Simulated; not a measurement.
```
Mn
1.0
     2.95015    0.00000    0.00000
     0.00000    2.95015    0.00000
     0.00000    0.00000    2.95015
Mn
2
Direct
  0.00000 0.00000 0.00000
  0.50000 0.50000 0.50000
```

Space group Im-3m (the run itself found Pm-3m); set up as Mn, bcc; a generated structure, not necessarily the stable one; the SCF solution may not be the lowest one; the program warned that another magnetic order may lie lower and a starting moment wasn't kept; spin-polarised.

Method: DFT, BLYP, plane waves (420 eV) with PAW, scalar-relativistic.

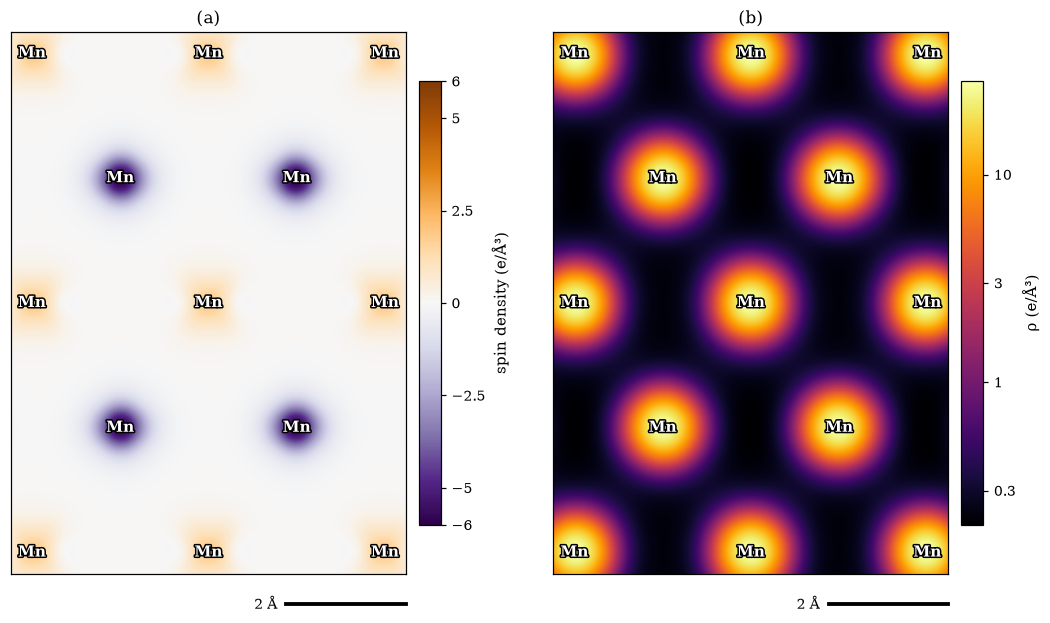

Mn. (a) magnetisation density (up minus down); (b) valence charge density (pseudo) on the (011̄) plane of the cell of the magnetic structure.

In a PAW calculation such maps are meaningful between the atoms, not at the nuclei.

Question: What does the map show?

Answer: The plane passes through Mn nuclei. Mn–Mn (2.55 Å): ρ is about 0.31 e/Å³ halfway. Between the atoms the lowest density in this plane is 0.21 e/Å³. The largest spin moments sit on Mn: +0.9 μB and −2.9 μB in one cell of 2 atoms: ferrimagnetic (opposed moments on unlike sites) in this solution. The cell of the calculation (2 atoms) carries 2.0 μB of net spin moment.

Cost: the run behind this (2 atoms in its input) took 63 s of wall time on 2 threads (processor not recorded). The program was a development build.
